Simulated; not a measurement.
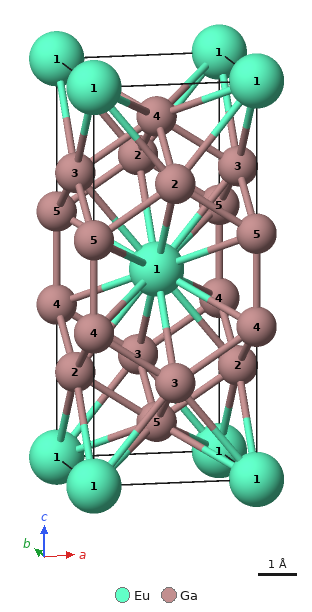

Reference structure: crystalline EuGa4 (built on the BaAl4 type). The picture is a ball-and-stick view of the conventional cell (2 times the calculation's cell), seen slightly off an axis. Lengths and directions refer to the drawn axes.

Theory: DFT PBE+U, scalar-relativistic, plane waves, PAW. Set-up: plane-wave cutoff 420 eV; k-point mesh 8 × 8 × 8; occupations gaussian; smearing width 0.05 eV; U Eu 6.0 eV; collinear spin.

Change: The cell is strained by +1.0 % along [1 −1 0], −1.0 % along [1 1 0], none along the third axis (volume 0.0 %), the atoms keeping their fractional coordinates. No relaxation follows.

Input
```yaml
crystal:
  lattice:
    - [-2.24261326, 2.24261326, 5.389174749]
    - [2.24261326, -2.24261326, 5.389174749]
    - [2.1982050766, 2.1982050766, -5.389174749]
  atoms:
    - { symbol: Eu, position: [0.0, 0.0, 0.0], spin: 7.65 }
    - { symbol: Ga, position: [0.75, 0.25, 0.5] }
    - { symbol: Ga, position: [0.25, 0.75, 0.5] }
    - { symbol: Ga, position: [0.3832234628, 0.3832234628, 0.0] }
    - { symbol: Ga, position: [0.6167765372, 0.6167765372, 0.0] }
basis:
  ecutwfc: 420
  ecutrho_ratio: 4
kpoints:
  mp_grid: { grid: [8, 8, 8] }
hamiltonian:
  xc: pbe
  hubbard:
    sites:
      - { species: Eu, l: f, u_eff: 6.0, starting_ns: start.occupation_matrices }
    ns_hold: { iters: 6 }
scf:
  occupations: { method: gaussian, width: 0.05 }
  lower_state_search: "off"
output:
  forces: true
  stress: true
  eigenvalues: true
  populations: true
  hubbard: { sites: [{ species: Eu, l: f }] }
magnetization:
  spin_polarized: true
```

Command:
```bash
dft run input.yaml --threads 4 --pin off --max-ram 7168MiB --backend cpu --events-out ev --progress --plain --runs-dir out
```

Predict the response.

The energy changes by less than 1 meV per atom. Pressure: 0.0 GPa before, 0.0 GPa after. The principal stresses (compression positive) are 0.5 GPa along [1 1 0], −0.4 GPa along [1 −1 0], none along the third axis. The forces stay under 0.01 eV/Å. The absolute magnetisation stays at 7.21 μB per cell. Both are metals. Near-neighbour distances before and after: Eu–Ga 3.383 → 3.354 to 3.412 Å. The space group (tolerance 0.01 Å) goes from I4/mmm (No. 139) to Fmmm (No. 69).

Wall time of the runs with 5 atoms in the input: PBE+U fixed-volume relaxation, 27 s; PBE+U single point, 28 s. They ran on 4 threads of Arm Neoverse V2. The times give a sense of scale, and aren't a controlled comparison. The hosts were shared with other jobs. The program was a development build.
